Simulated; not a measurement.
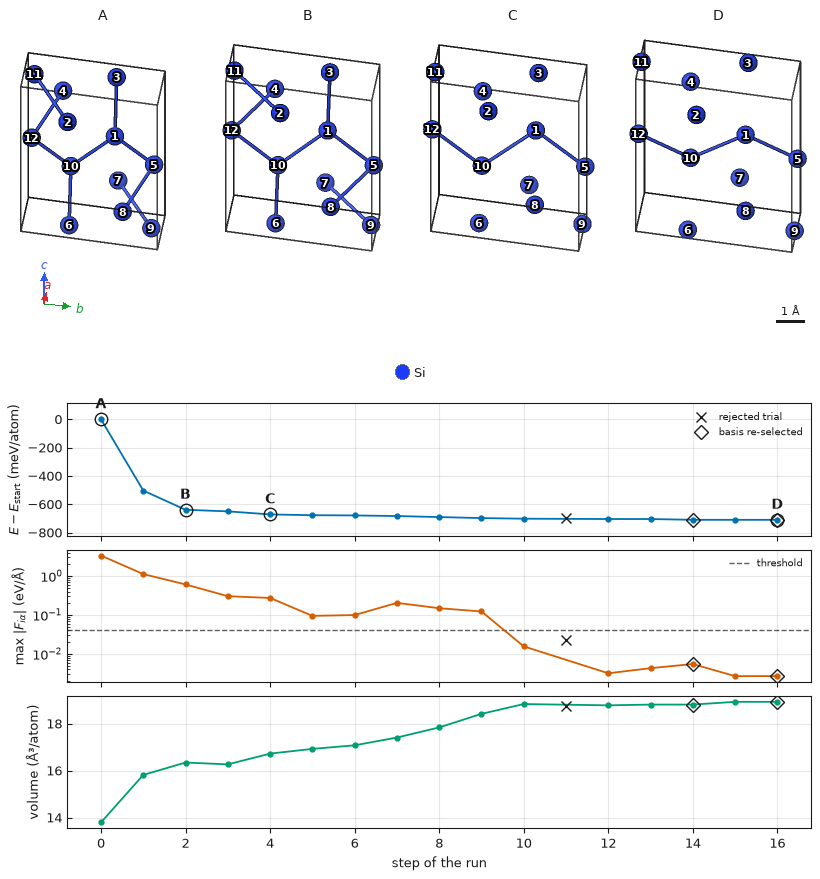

Frames of a relaxation of a crystal of Si (a generated structure, set up in P-31c) (coarse preliminary run), marked on the history of the run. A ball-and-stick model of the cell of the calculation, seen from a free direction.

All numbers below come from an electronic-structure code, DFT PBE, scalar-relativistic, plane waves, PAW. (plane-wave cutoff 420 eV; k-point mesh 3 × 3 × 4; occupations gaussian; smearing width 0.1 eV; no spin polarisation; cell and atoms relaxed; force threshold 0.04 eV/Å; at most 70 steps)

### Describe the path.

The largest moves relative to the cell, 0.38 Å, are those of 12 atoms (Si1, Si2, Si3, Si4 and others). Si7 goes along [−3 −2 1]. Cell: a = b 5.943 → 6.786 Å (+14.2 %), c 5.411 → 5.696 Å (+5.3 %). Volume +37.2 %. Among the contacts that change: Si1–Si12 3.057 → 3.918 Å, Si1–Si3 2.355 → 3.163 Å, Si10–Si12 2.082 → 2.350 Å, Si1–Si10 2.361 → 2.350 Å. Near contacts open: Si1–Si3 (2.35 → 3.16 Å), Si2–Si11 (2.35 → 3.16 Å), Si4–Si12 (2.35 → 3.16 Å), Si5–Si8 (2.35 → 3.16 Å). Bond angles that change, for instance: Si3–Si6–Si11 86.7° → 112.9°, Si3–Si6–Si4 126.5° → 112.9°, Si4–Si6–Si11 106.6° → 112.9°. The space group (tolerance 0.01 Å) goes from P-31c (No. 163) to P-3m1 (No. 164). After 13 accepted moves (16 points after the start) the energy has fallen by 710 meV per atom. The largest force component goes from 3.4 to 0.0027 eV/Å. Pressure: 44.80 GPa at the start and −0.12 GPa at the end. The line search rejected the trial step at point 11 of the run, counted from 0. The SCF was repeated twice at an unchanged geometry on a basis and grid sized afresh for the cell, which shifted the energy by 5.6 meV per atom at most. Energy changes below include the shifts from bases selected anew. From step 0 to 2: Si atoms move most (0.25 Å), volume +18.5 %, energy −639 meV per atom. From step 2 to 4: Si atoms move most (0.17 Å), volume +2.3 %, energy −32.7 meV per atom. From step 4 to 16: Si atoms move most (0.26 Å), volume +13.2 %, energy −38.2 meV per atom.

Time and hardware: the PBE cell relaxation behind this (12 atoms in its input) took 3.5 min on one thread of Intel Xeon at 2.5 GHz (Skylake/Cascade Lake), with a peak memory of 0.47 GiB. Command: `dft run input.yaml --threads 1 --pin off --max-ram 2560MiB --backend cpu --events-out ev --progress --plain --runs-dir out`. The host was shared, and the program was a development build.
